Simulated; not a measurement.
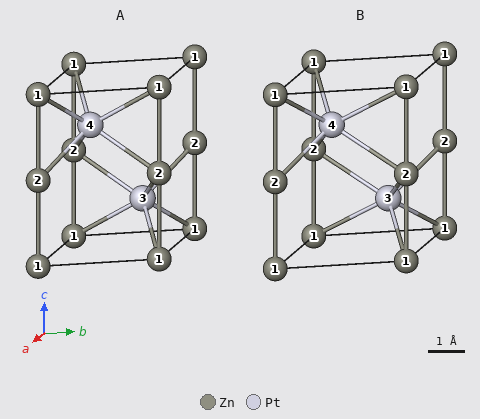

Two geometries of solid ZnPt (built on the nickel arsenide_194 type) (coarse preliminary run), drawn at one scale. One is the start of a relaxation, the other its converged end. A ball-and-stick model of the cell of the calculation, seen slightly off an axis.

These are results of an electronic-structure code, DFT PBE, scalar-relativistic, plane waves, PAW, not measurements. (plane-wave cutoff 420 eV; k-point mesh 6 × 6 × 4; occupations gaussian; smearing width 0.1 eV; no spin polarisation; cell and atoms relaxed; force threshold 0.04 eV/Å; at most 70 steps)

Which one is relaxed?

Structure B is the relaxed one. Case: nickel arsenide type (P6_3/mmc, No. 194). No atom moves by more than 0.005 Å relative to the cell. Cell: a = b 3.550 → 3.843 Å (+8.3 %), c 5.071 → 5.138 Å (+1.3 %). Volume +18.8 %. Among the contacts that change: Zn1–Pt3 2.410 → 2.564 Å, Zn1–Zn2 2.536 → 2.569 Å. Among the angles between lasting bonds that change: Zn1–Pt3–Zn2 63.5° → 60.1°, Zn1–Pt3–Zn1 94.9° → 97.1°. The space group stays P6_3/mmc (No. 194). The energy falls by 269 meV per atom in 4 accepted moves (5 points after the start). All forces vanish by symmetry, so only the cell relaxes. Pressure: 37.11 GPa at the start and 0.07 GPa at the end. At 1 point the geometry stayed and the basis and grid were re-selected for the new cell (energy shift of 2.7 meV per atom at most each time). Cost: 18 s on 1 thread of Intel(R) Xeon(R) Platinum 8259CL CPU @ 2.50GHz (Skylake/Cascade Lake) (shared host), peak memory 0.42 GiB.
